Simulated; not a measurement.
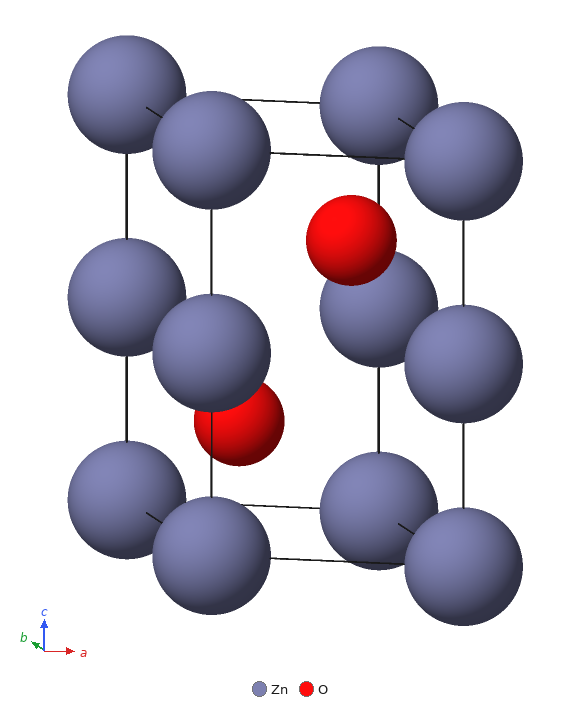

The figure gives a spheres-only picture of the atoms, viewed slightly off an axis. The parallelepiped is the conventional unit cell.

ZnO, nickel arsenide (NiAs) type, space group P6_3/mmc (No. 194), a = 3.097 Å, b = 3.097 Å, c = 5.029 Å, α = 90.00°, β = 90.00°, γ = 120.00°. The structure comes from a structure type filled with these elements by a generator (whether the compound takes this form wasn't checked). The cell was then strained or its atoms displaced on purpose. It was run through an electronic-structure code as a DFT input.

This one geometry was computed with an electronic-structure code (DFT, plane waves, PAW) at three levels of theory: PBE, HSE06 and r2SCAN. It was relaxed with r2SCAN and then strained.

### Which level gives the highest pressure at this volume, and what does that say about its equilibrium volume?

Highest: PBE (-1.4 GPa), which points to the largest equilibrium volume. Lowest, with the smallest volume: r2SCAN (-9.0 GPa). Levels within 0.5 GPa of each other can't be told apart.

### How does the band gap change with the level of theory?

PBE: a gap of 0.56 eV, indirect, though the smallest direct gap is only 8 meV larger; r2SCAN: a gap of 1.14 eV, indirect, though the smallest direct gap is only 9 meV larger; HSE06: a gap of 2.23 eV, indirect.

### Collect the results in a table.

| level | cutoff (eV) | k-mesh of the run's cell | gap (eV) | pressure (GPa) |
| --- | --- | --- | --- | --- |
| PBE | 420 | 12×12×6 | 0.56 | -1.4 |
| HSE06 | 420 | 6×6×4 | 2.23 | -8.1 |
| r2SCAN | 500 | 12×12×6 | 1.14 | -9.0 |

Gaps are taken on the k-mesh, the band path or extra points of each run.

Wall time of the runs with 4 atoms in the input: PBE single point, 1.4 s; r2SCAN single point, 3.2 s; HSE06 single point, 31 s. They ran on 4 threads (processor not recorded). The times give a sense of scale, and aren't a controlled comparison. The program was a development build.
